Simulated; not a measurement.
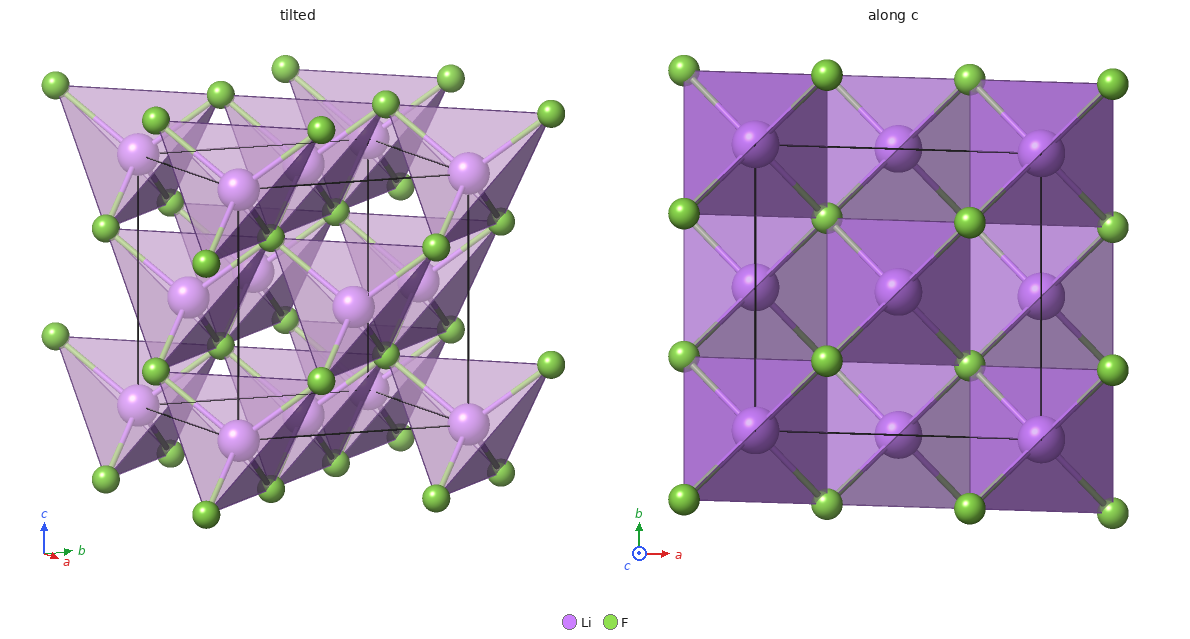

An orthographic polyhedral view of the structure, slightly off an axis and along the c axis. The lines enclose the drawn cell (a repeat of the simulation cell); boundary atoms appear with their images. Some atoms of the next cells are drawn as well.

LiF, a = 4.29 Å, b = 4.29 Å, c = 4.29 Å, α = 90.00°, β = 90.00°, γ = 91.81°.

All computed values are from the program, DFT, r2SCAN, plane waves, PAW. Settings: a cutoff energy of 500 eV, k-points about 0.26 Å⁻¹ apart, no spin polarisation.

What does the calculation say: metal or gapped?

Answer. An insulator at this level, with a gap of 8.60 eV, direct.

Would the cell expand or shrink if it could?

Answer. The computed pressure is 0.0 GPa, close to zero. The stress isn't hydrostatic: its largest component is 1.1 GPa in size.

Provenance: a structure type filled with these elements by a generator (whether the compound takes this form wasn't checked). The cell was then strained or its atoms displaced on purpose. It was run through an electronic-structure code as a DFT input.

Time and hardware: the r2SCAN single point behind this (2 atoms in its input) needed 5.9 s (wall time) on 4 threads (processor not recorded). The command was `dft run input.yaml --threads 4 --pin off --max-ram 3686MiB --backend cpu --events-out ev --progress --plain --runs-dir out`. The program was a development build.
